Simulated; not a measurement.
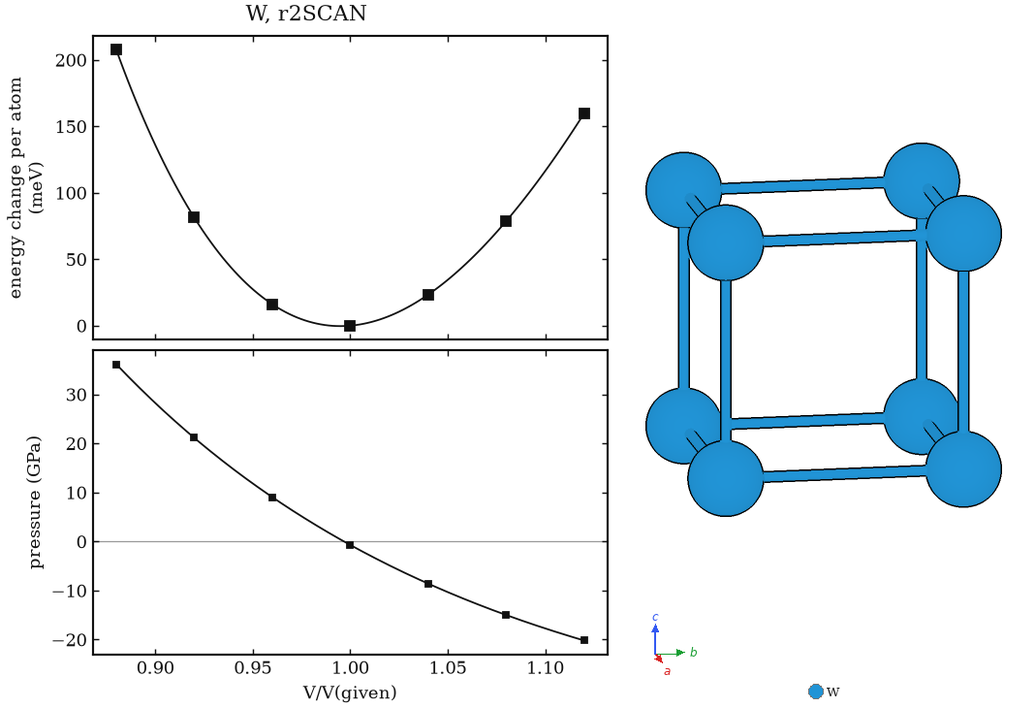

The plot gives the computed energy change per atom and pressure against V/V(given) for W, space group Pm-3m (No. 221). The conventional cell is drawn beside the plot.

Cell as given: a = 2.622 Å, b = 2.622 Å, c = 2.622 Å, α = 90.00°, β = 90.00°, γ = 90.00°; 1 atom.

Computed with an electronic-structure code: plane-wave DFT, scalar-relativistic PAW made under PBE with cores redone for the functional, no dispersion; the given relaxed cell is scaled uniformly, energy at zero smearing counts from the unscaled cell, pressure at the given Fermi-Dirac smearing is positive in compression. Level: r2SCAN, no spin polarisation.

```csv
setting,value
wave cutoff,500 eV
smearing width,0.1 eV
k mesh,13×13×13
```

V(given) is 18.03 Å³/atom.

How stiff is the solid, and where is its volume at rest?

A third-order Birch–Murnaghan fit gives V0 = 17.94 Å³/atom, B0 = 224 GPa and B′ = 4.3.

How does the pressure vary with V/V(given)?

It falls from 36.14 GPa at V/V(given) 0.88 to −20.19 GPa at 1.12, and changes sign near 1.00.

Time and hardware: 7 timed runs behind this (r2SCAN equation of state) took 2.6 to 6.6 s of wall time each (median 3.8 s), on one thread of Intel Xeon Platinum 8259CL (Skylake/Cascade Lake). The hosts were shared, so the times are rough. The program was a development build.
